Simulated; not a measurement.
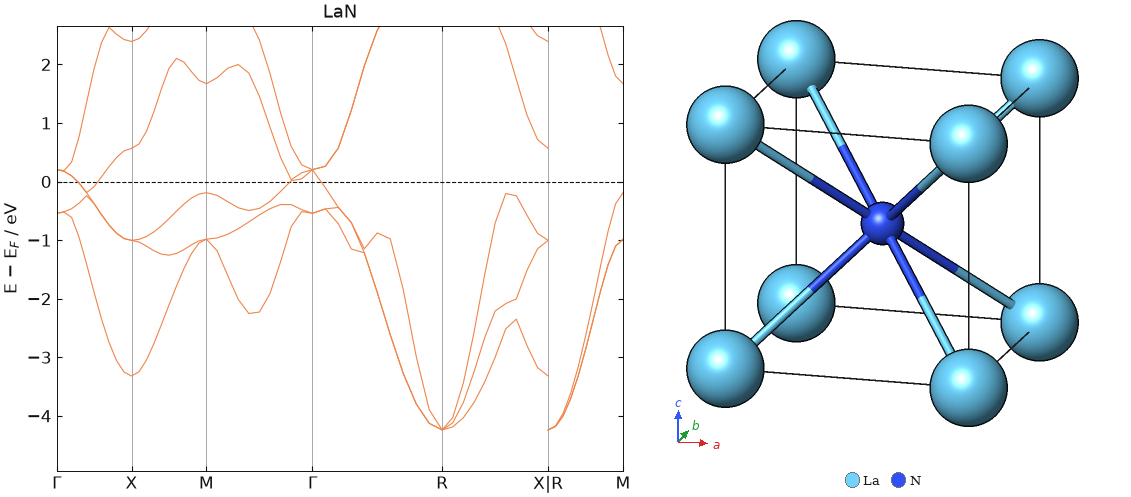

Band structure, beside the structure. Energies are counted from the Fermi level.

System: CsCl-type LaN, space group Pm-3m (No. 221), 2 atoms in the cell, relaxed with r2SCAN.

```cif
data_structure
_symmetry_space_group_name_H-M 'Pm-3m'
_symmetry_Int_Tables_number 221
_cell_length_a 3.1661
_cell_length_b 3.1661
_cell_length_c 3.1661
_cell_angle_alpha 90.000
_cell_angle_beta 90.000
_cell_angle_gamma 90.000
_cell_volume 31.74
loop_
_atom_site_label
_atom_site_type_symbol
_atom_site_symmetry_multiplicity
_atom_site_Wyckoff_symbol
_atom_site_fract_x
_atom_site_fract_y
_atom_site_fract_z
_atom_site_occupancy
La1 La 1 a 0.00000 0.00000 0.00000 1
N1 N 1 b 0.50000 0.50000 0.50000 1
```

Method: PBE, built-in PAW set, no spin polarisation, no spin-orbit coupling, 8×8×8 k mesh, 420 eV cutoff, Fermi-Dirac smearing of 0.02 eV.

Metal, semiconductor or insulator?

A metal: bands cross the Fermi level along this path.

Which levels at Γ lie nearest to the Fermi level?

At Γ the nearest levels lie 0.54 eV below and 0.20 eV above the Fermi level.

Spin-orbit coupling is left out, which matters for La. The bands overlap only a little at an even electron count, and semilocal functionals can close small gaps, so the real material need not be a metal. The usual form of LaN is rocksalt. Bands are joined in order of energy, so crossings between the computed points show as kinks or gaps.

Run time: the PBE band structure behind this (2 atoms in its input) took 5.5 s on 2 threads of Intel Xeon at 2.5 GHz (Skylake/Cascade Lake), with a peak memory of 0.32 GiB. The command was `dft run input.yaml --threads 2 --pin off --max-ram 2211MiB --backend cpu --events-out ev --progress --plain --runs-dir out`. The host was shared, so the time is rough. The program was a development build.
